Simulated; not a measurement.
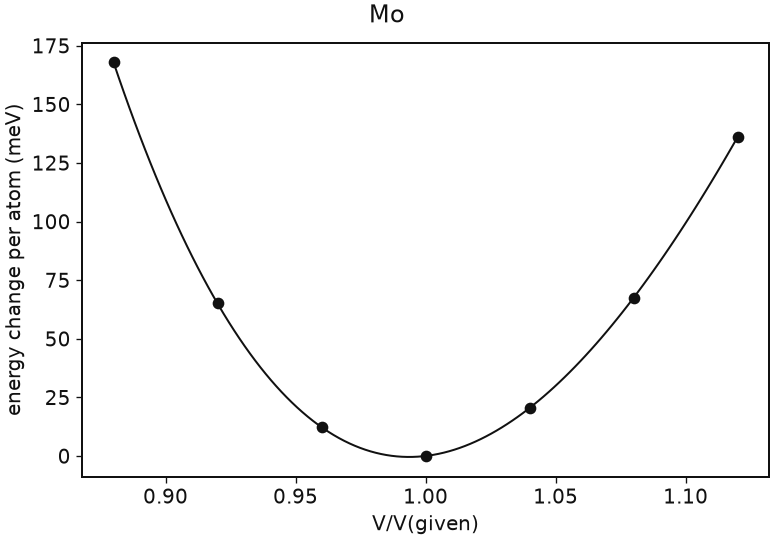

The plot gives the computed energy change per atom against V/V(given) for Mo, space group Pm-3m (No. 221).

The given structure:
```xyz
1
Lattice="2.6039 0.0000 0.0000 0.0000 2.6039 0.0000 0.0000 0.0000 2.6039" Properties=species:S:1:pos:R:3 pbc="T T T"
Mo    0.0000    0.0000    0.0000
```

Method: plane-wave DFT, scalar-relativistic PAW made under PBE with cores redone for the functional, no dispersion; the given relaxed cell is scaled uniformly, energy at zero smearing counts from the unscaled cell, pressure at the given Fermi-Dirac smearing is positive in compression. Level: PBE, no spin polarisation.

- wave cutoff: 420 eV
- smearing width: 0.1 eV
- k mesh: 14×14×14

V(given) is 17.66 Å³/atom.

From this curve and the settings, what does the calculation give for the pressure at the same points?

The pressure falls from 30.09 GPa at V/V(given) 0.88 to −17.42 GPa at 1.12, and changes sign near 1.00.

| V/V(given) | pressure (GPa) |
| --- | --- |
| 0.88 | 30.09 |
| 0.92 | 17.49 |
| 0.96 | 7.30 |
| 1.00 | −0.95 |
| 1.04 | −7.63 |
| 1.08 | −13.04 |
| 1.12 | −17.42 |

Timing: 7 timed runs behind this (PBE equation of state) took 2 to 2.5 s of wall time each (median 2.3 s), on one thread of Intel Xeon Platinum 8259CL (Skylake/Cascade Lake). Launch command: `dft run input.yaml --threads 1 --pin off --max-ram 3584MiB --backend cpu --events-out ev --progress --plain --runs-dir out`. The hosts were shared with other jobs. The program was a development build.
